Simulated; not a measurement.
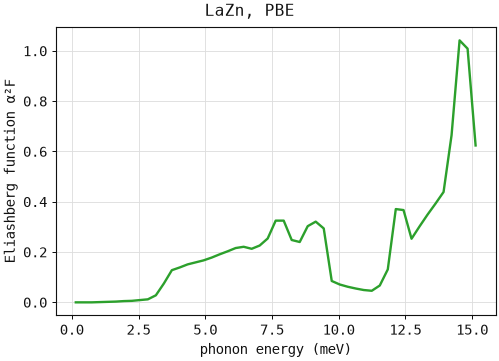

Caption: Eliashberg function α²F against phonon energy for LaZn, space group Pm-3m (No. 221) (cell built by us, not taken from a database).

The strongest peak lies near 14.5 meV, with others near 7.6, 9.1 and 12.1 meV; the spectrum ends near 15.3 meV.

Calculation: plane-wave density functional theory, PAW datasets, Methfessel-Paxton smearing 0.2 eV: Eliashberg function alpha2F from a displaced supercell, averaged over each step of the axis. Level: PBE, no spin polarisation.

```json
{"setting": "PAW set", "value": "soft_2"}
{"setting": "wave cutoff", "value": "420 eV"}
{"setting": "k mesh", "value": "10×10×10"}
{"setting": "supercell", "value": "(2, 2, 2)"}
{"setting": "fine mesh", "value": "20×20×20"}
```

Cell as given: a = 3.762 Å, b = 3.762 Å, c = 3.762 Å, α = 90.00°, β = 90.00°, γ = 90.00°; 2 atoms.

Note: no spin-orbit coupling, which matters for these elements; not converged in the fine mesh; small supercell, couplings not converged in it.

Input of the run:
```
crystal:
  lattice:
    - [3.7624591579, 0.0, 0.0]
    - [0.0, 3.7624591579, 0.0]
    - [0.0, 0.0, 3.7624591579]
  atoms:
    - { symbol: La, position: [0.0, 0.0, 0.0] }
    - { symbol: Zn, position: [0.5, 0.5, 0.5] }
basis:
  ecutwfc: 420
  ecutrho_ratio: 4
kpoints:
  mp_grid: { grid: [10, 10, 10] }
hamiltonian:
  xc: pbe
scf:
  occupations: { method: methfessel_paxton, width: 0.2 }
output: {}
phonons:
  supercell: [2, 2, 2]
  qpath:
    path:
      - [[0.0, 0.0, 0.0], [0.0, 0.5, 0.0], [0.5, 0.5, 0.0], [0.0, 0.0, 0.0], [0.5, 0.5, 0.5], [0.0, 0.5, 0.0]]
      - [[0.5, 0.5, 0.5], [0.5, 0.5, 0.0]]
    npoints: 6
  electrical_resistivity: { mesh: [20, 20, 20], temperatures: [50, 100, 200, 300, 500] }
  superconductivity: { mesh: [20, 20, 20], eliashberg_equations: false }
```

Launched with:
```bash
dft run input.yaml --threads 8 --pin off --max-ram 15360MiB --backend cpu --events-out ev --progress --plain --runs-dir out
```

Time and hardware: the PBE phonon run behind this needed 58 s of wall time on 8 threads of Arm Neoverse V2, with a peak memory of 2.5 GiB. The host was shared, and the program was a development build.
